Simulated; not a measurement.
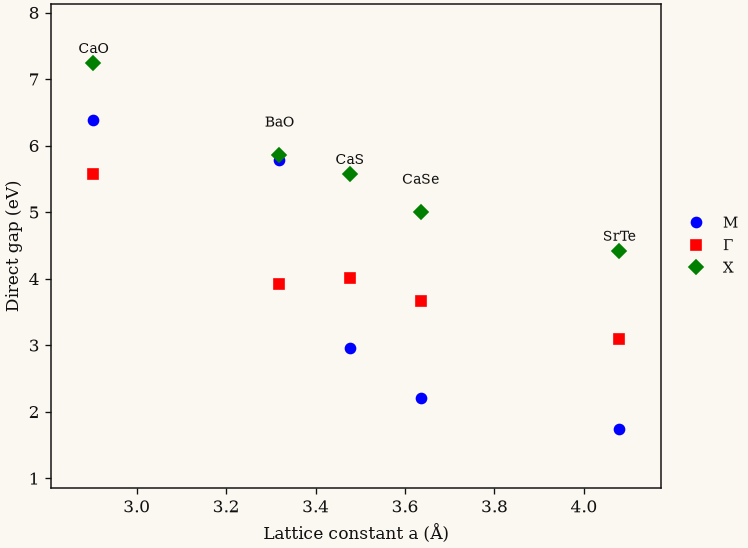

Direct gap at each named k point, for five CsCl-type crystals against the lattice constant, each in a cell relaxed with r2SCAN. All by the program with PBE0, without spin-orbit coupling, no moments; potentials: built-in PAW set.

Does the value at Γ follow the lattice constant?

Answer. Closely: it falls by about 2.0 eV per Å (correlation −0.94). More than one element changes from compound to compound, so size isn't the only cause. The lowest value is 3.09 eV (SrTe) and the highest 5.58 eV (CaO).

| compound | a (Å) | k mesh | M (eV) | Γ (eV) | X (eV) | smallest gap found (eV) |
| --- | --- | --- | --- | --- | --- | --- |
| CaO | 2.903 | 6×6×6 | 6.39 | 5.58 | 7.24 | 5.23 |
| BaO | 3.319 | 6×6×6 | 5.78 | 3.91 | 5.86 | 3.91 |
| CaS | 3.477 | 6×6×6 | 2.96 | 4.02 | 5.57 | 2.96 |
| CaSe | 3.635 | 6×6×6 | 2.21 | 3.67 | 5.00 | 2.21 |
| SrTe | 4.079 | 4×4×4 | 1.73 | 3.09 | 4.42 | 1.73 |

The PAW data sets were made with another functional. Spin-orbit coupling is left out, which matters for Ba, Te and Se. CaO, BaO, CaS and SrTe: the k mesh is thin for exact exchange. The usual form of CaO is rocksalt. The usual form of BaO is rocksalt. The usual form of CaS is rocksalt. The usual form of CaSe is rocksalt. The usual form of SrTe is rocksalt. In CaO the smallest gap is indirect or lies off these points.

Time and hardware: 5 timed runs behind this (PBE0 single point; inputs of 2 atoms) took 17 s to 4.3 min of wall time each (median 28 s), on 2 threads of various AMD EPYC and Arm Neoverse processors (where recorded). Launch command: `dft run input.yaml --threads 2 --pin off --max-ram 2211MiB --backend cpu --events-out ev --progress --plain --runs-dir out`. Some hosts were shared with other jobs. The program was a development build.
